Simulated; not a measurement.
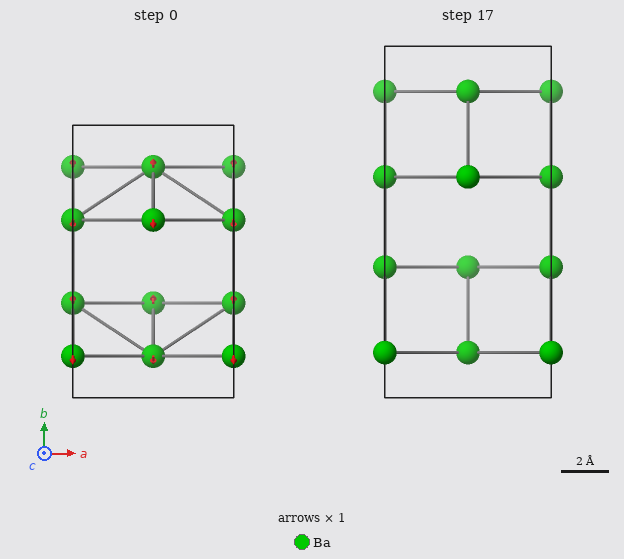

The structure of crystalline Ba (built on the alpha-gallium_64 type) before (left) and after (right) a relaxation, at one scale. The red arrows give the displacements (the part carried along by the change of the cell is left out), at their true length.

A ball-and-stick model of the conventional cell (2 times the calculation's cell), seen along the c axis. Lengths and directions refer to the drawn axes.

Case: alpha-gallium type (Cmce, No. 64).

Level of theory: DFT PBEsol, scalar-relativistic, plane waves, PAW. (plane-wave cutoff 420 eV; k-point mesh 8 × 8 × 8; occupations gaussian; smearing width 0.1 eV; no spin polarisation; cell and atoms relaxed; force threshold 0.01 eV/Å; at most 80 steps)

> What changed between the two?

The energy falls by 412 meV per atom in 14 accepted moves (17 points after the start). Largest force component: 0.062 eV/Å at the start, 0.0015 eV/Å at the end. Pressure: −0.42 GPa at the start and 0.01 GPa at the end. The line search rejected the trial step at point 7 of the run, counted from 0. The SCF was repeated twice at an unchanged geometry on a basis and grid sized afresh for the cell, which shifted the energy by 6.4 meV per atom at most. The largest moves relative to the cell, 0.50 Å, are those of Ba atoms. The drawn cell changes as follows: a 6.860 → 7.094 Å (+3.4 %), b 11.626 → 14.996 Å (+29.0 %), c 6.869 → 4.341 Å (−36.8 %); the volume changes by −15.7 %. Some distances before and after: Ba–Ba 6.869 → 4.341 Å, Ba–Ba 5.668 → 4.160 Å, Ba–Ba 4.251 → 5.087 Å, Ba–Ba 3.706 → 3.852 Å. New near contacts form: Ba–Ba (5.67 → 4.16 Å). Among the angles between lasting bonds that change: Ba–Ba–Ba 113.1° → 61.5°, Ba–Ba–Ba 106.5° → 149.2°, Ba–Ba–Ba 61.8° → 74.5°. The space group (tolerance 0.01 Å) goes from Cmce (No. 64) to Fmmm (No. 69). The run took of the order of 8 core-minutes on a shared host.
